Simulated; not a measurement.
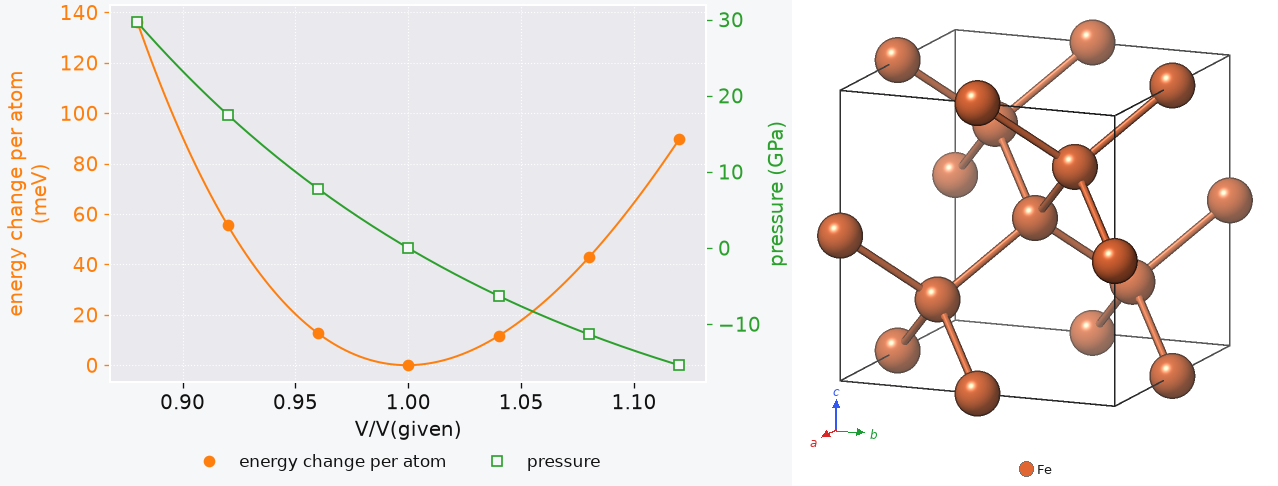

The figure shows the energy change per atom and pressure against V/V(given) for Fe, space group Fd-3m (No. 227). The conventional cell is drawn beside the plot.

Starting cell:
```yaml
crystal:
  lattice:
    - [0.00000, 2.40241, 2.40241]
    - [2.40241, 0.00000, 2.40241]
    - [2.40241, 2.40241, 0.00000]
  atoms:
    - { symbol: Fe, position: [0.12500, 0.12500, 0.12500] }
    - { symbol: Fe, position: [0.87500, 0.87500, 0.87500] }
```

How it was computed, with an electronic-structure code: plane-wave DFT, scalar-relativistic PAW made under PBE with cores redone for the functional, no dispersion; the given relaxed cell is scaled uniformly, energy at zero smearing counts from the unscaled cell, pressure at the given Fermi-Dirac smearing is positive in compression. Level: PBEsol, spin-polarised. The state reached is without moments.

| setting | value |
| --- | --- |
| wave cutoff | 420 eV |
| smearing width | 0.05 eV |
| k mesh | 13×13×13 |

V(given) is 13.87 Å³/atom.

> What equilibrium volume and bulk modulus follow from the curve?

A third-order Birch–Murnaghan fit gives V0 = 13.86 Å³/atom, B0 = 175 GPa and B′ = 4.4.

> What does the pressure do across the range?

It falls from 29.63 GPa at V/V(given) 0.88 to −15.40 GPa at 1.12, and changes sign near 1.00.

Caveats: search for a lower magnetic state is off.

Run times: 7 timed runs behind this (PBEsol equation of state; inputs of 2 atoms) needed 12 to 17 s of wall time each (median 12 s), on 2 threads of Arm Neoverse V2. The hosts were shared with other jobs. The program was a development build.
